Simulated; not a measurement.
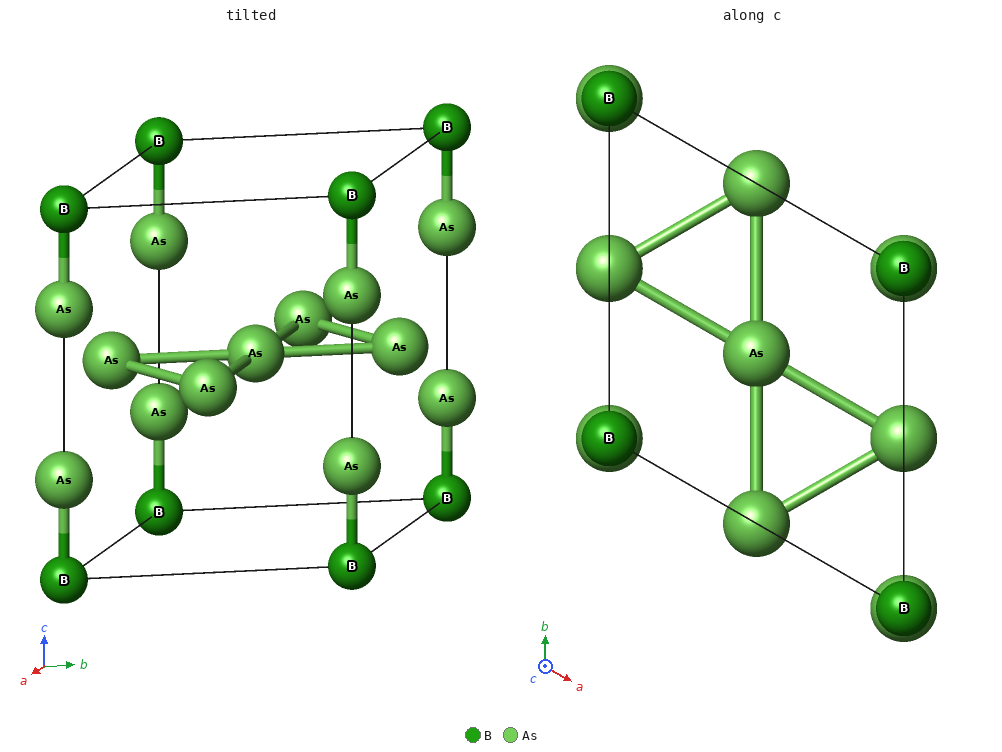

This ball-and-stick model is shown slightly off an axis and along the c axis. The edges of the conventional unit cell are marked. Cell: a = 5.37 Å, b = 5.37 Å, c = 7.00 Å, α = 90.00°, β = 90.00°, γ = 120.00°.

Origin of the cell: a random cell made by a generator, so it need not be a real form of the compound. Earlier steps of the study, as a rule a relaxation of our own, may have changed the cell and positions, so they can lie some per cent off the listed ones. The program was used for an electronic-structure calculation on it.

Q: Caption:

A: Formula: BAs5. The structure has P6/mmm (No. 191) symmetry and a primitive hexagonal lattice. In the cell are 1 B, 5 As, which makes 1 formula unit. The neighbours of B are two As in a linear arrangement at about 1.9 Å. As takes two kinds of site: 3g with four As at about 2.7 Å; 2e with one B at about 1.9 Å.

Calculation details: DFT PBE, scalar-relativistic, plane waves, PAW; an energy cutoff of 420 eV, a 12×12×6 grid in reciprocal space, Gaussian smearing of 0.1 eV, no spin polarisation.

Q: Predict the gap.

A: No gap: in this calculation bands cross the Fermi level.

Q: How charged are the atoms, by the Bader scheme?

A: B -0.12 e; As -0.03 to +0.06 e.

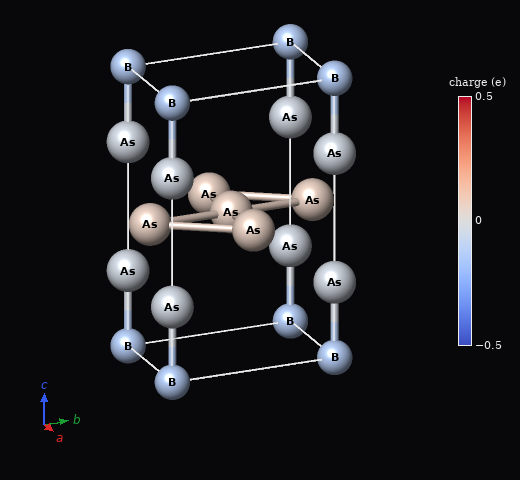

The atoms coloured by those charges. The run's cell of 6 atoms is drawn.

Q: Can this geometry be taken as optimised?

A: Yes. The largest force is 0.01 eV/Å. The pressure is 0.0 GPa, close to zero.

The PBE single point behind this (6 atoms in its input) took 6.3 min on one thread of Intel Xeon at 2.5 GHz (Skylake/Cascade Lake), with a peak memory of 1 GiB. The command was `dft run input.yaml --threads 1 --pin off --max-ram 2560MiB --backend cpu --events-out ev --progress --plain --runs-dir out`. The host was shared with other jobs. The program was a development build.
